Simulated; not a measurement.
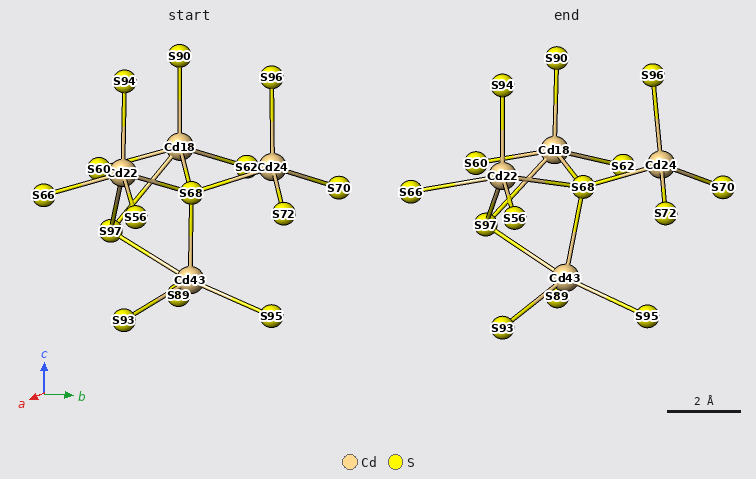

The structure of a defect cell of composition Cd48S49 (cell charge −1) before (left) and after (right) a relaxation, at one scale.

Style: ball-and-stick. Shown: the atoms within 4.2 Å of the atom that moves most (axes of the cell of the calculation (origin shifted)), slightly off an axis.

Method: DFT, PBEsol, PAW, plane waves. Settings: plane-wave cutoff 420 eV; k-point mesh 1 × 1 × 1; mesh shifted by (0.25, 0.25, 0.25); collinear spin; atoms relaxed in a fixed cell; force threshold 0.03 eV/Å; at most 80 steps.

### What changed between the two?

S68 moves most: 0.42 Å roughly along [−1 3 2]. By element the largest moves are S 0.42 Å, Cd 0.34 Å. The lattice vectors keep their values. Near-neighbour distances that change, for instance: Cd22–S97 3.140 → 2.676 Å, S60–S97 2.741 → 3.091 Å, S68–S97 2.680 → 3.022 Å, Cd22–S66 2.481 → 2.650 Å. Among the angles between lasting bonds that change: S66–Cd22–S68 109.8° → 131.3°, S60–Cd18–S68 109.5° → 130.3°, Cd22–S68–Cd43 108.6° → 92.8°. The energy falls by 1.488 eV per cell of the calculation in 7 geometry steps. Largest force component: 1.5 eV/Å at the start, 0.018 eV/Å at the end.

Limits of the set-up: the cell is charged, on a uniform background, and energies carry no finite-size correction.

Run time: the PBEsol relaxation behind this (97 atoms in its input) needed 18 s (wall time) on one NVIDIA GB200 GPU, with 8 threads of Arm Neoverse V2. Command: `dft run in.yaml --threads 8 --pin off --max-ram 118750MiB --runs-dir r --events-out ev --progress --plain --backend cuda --devices 0, --max-vram 170GiB`. The host was shared, and the program was a development build.
